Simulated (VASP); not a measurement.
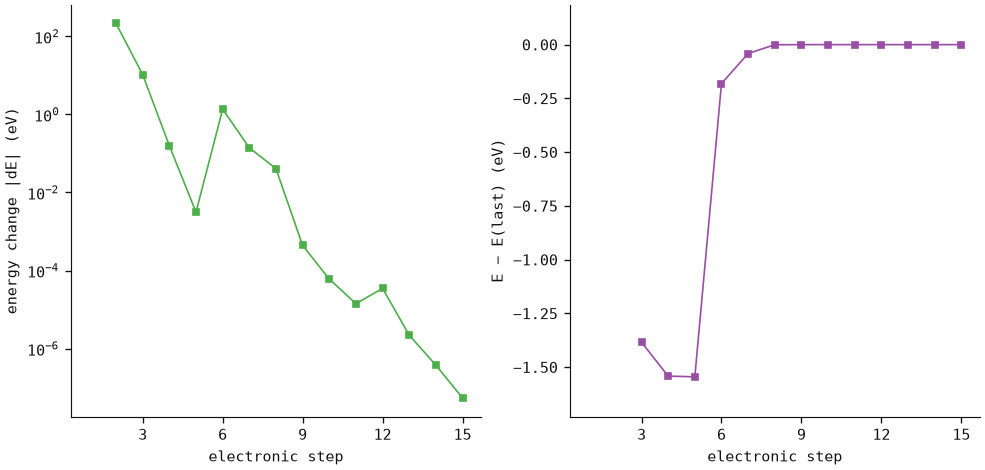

Plot: Electronic steps of a calculation: energy change |dE|, free energy less its last value. The run: WS2 (R3m, 3 atoms in the cell; hydrostatic strain +4.0%), by DFT, PBE, plane waves, PAW in VASP; cutoff 520 eV, 10×10×10 k-mesh, Fermi–Dirac smearing of 0.02 eV. The first two energies lie far off the scale and aren't drawn.

Converged, in 15 steps. The energy change falls unevenly and jumps up by a factor of two or more twice on the way down, most sharply at step 6 (by a factor of about 400). The jump at step 6 comes where the charge density, held fixed for the first 5 steps, starts to be updated. The energy change starts near 200 and ends near 5 × 10⁻⁸ eV.

Timing: the PBE single point behind this (3 atoms in its input) needed 6 min (wall time) on one MPI rank of Intel Xeon Platinum 8488C. Launch command: `mpirun -np 1 vasp_std`. The host was shared with other jobs.
